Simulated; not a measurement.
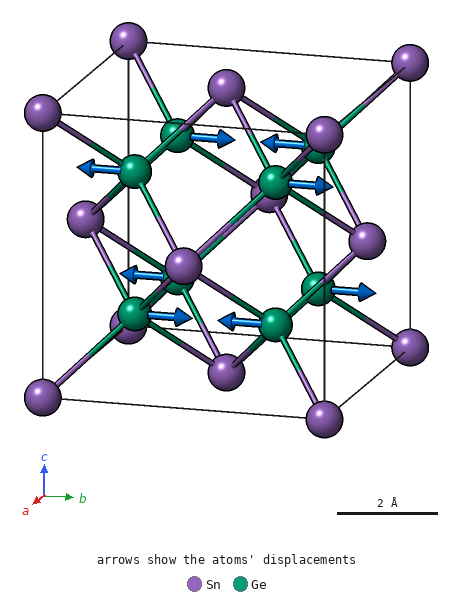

Phonons of a crystal of SnGe₂ (a generated structure) relaxed at 40 GPa, at the zone centre. The optical levels lie at 199 (×3), 244 (×3) cm⁻¹. One mode is drawn. The blue arrows give the relative displacements of the atoms. The picture is a ball-and-stick view of the conventional cell (4 times the calculation's cell), seen slightly off an axis. Lengths and directions refer to the drawn axes.

Computed with DFT LDA, scalar-relativistic, plane waves, PAW. (plane-wave cutoff 420 eV; k-point mesh 12 × 12 × 12; occupations fermi dirac; smearing width 0.15 eV; target pressure 40 GPa; no spin polarisation)

The frequencies depend somewhat on the k-mesh and the smearing.

> To which level does it belong?

The level at 199 cm⁻¹. This is the T₂g mode (triply degenerate; one member of the set is drawn), the lowest optical level, Raman-active by symmetry. The Sn atoms stay at rest; atoms of one kind move against one another, with no net shift of their sublattice.

Timing: the LDA phonon run behind this took 58 s of wall time on one thread (processor not recorded). The program was a development build.
